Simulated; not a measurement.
System: Hg, space group Fd-3m (No. 227).

Starting cell:
```
CELL_PARAMETERS angstrom
0.00000 4.76238 4.76238
4.76238 0.00000 4.76238
4.76238 4.76238 0.00000
ATOMIC_POSITIONS crystal
Hg 0.12500 0.12500 0.12500
Hg 0.87500 0.87500 0.87500
```

Method: plane-wave DFT, scalar-relativistic PAW made under PBE with cores redone for the functional, no dispersion; the given relaxed cell is scaled uniformly, energy at zero smearing counts from the unscaled cell, pressure at the given Fermi-Dirac smearing is positive in compression. Level: BLYP, no spin polarisation.

wave cutoff 420 eV; smearing width 0.1 eV; k mesh 7×7×7.

V(given) is 108.01 Å³/atom.

Describe the result: the energy change per atom and pressure against V/V(given). The V/V(given) takes the values 0.88, 0.92, 0.96, 1.00, 1.04, 1.08, 1.12.

The energy change per atom falls from 3.68 meV at V/V(given) 0.88 to −2.52 meV at 1.12. The pressure falls from 0.06 GPa at V/V(given) 0.88 to 0.03 GPa at 1.12.

| V/V(given) | energy change per atom (meV) | pressure (GPa) |
| --- | --- | --- |
| 0.88 | 3.68 | 0.06 |
| 0.92 | 2.26 | 0.05 |
| 0.96 | 1.05 | 0.04 |
| 1.00 | 0.00 | 0.04 |
| 1.04 | −0.92 | 0.03 |
| 1.08 | −1.75 | 0.03 |
| 1.12 | −2.52 | 0.03 |

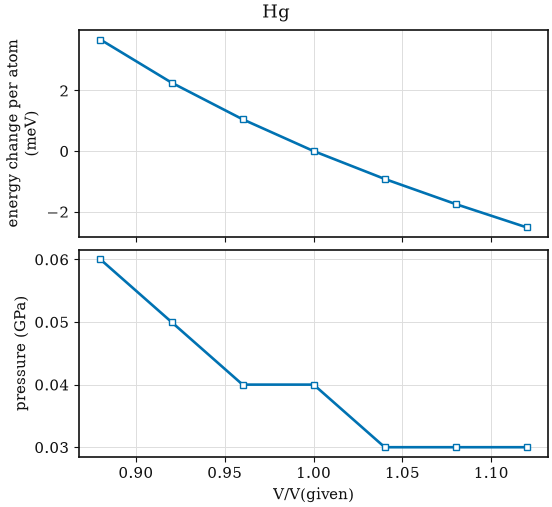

Caveats: the volumes run don't bracket the minimum of the energy, so any equilibrium value is extrapolated.

Cost: 7 timed runs behind this (BLYP equation of state; inputs of 2 atoms) needed 2.9 to 3.4 s of wall time each (median 3.3 s), on 2 threads (processor not recorded). The program was a development build.
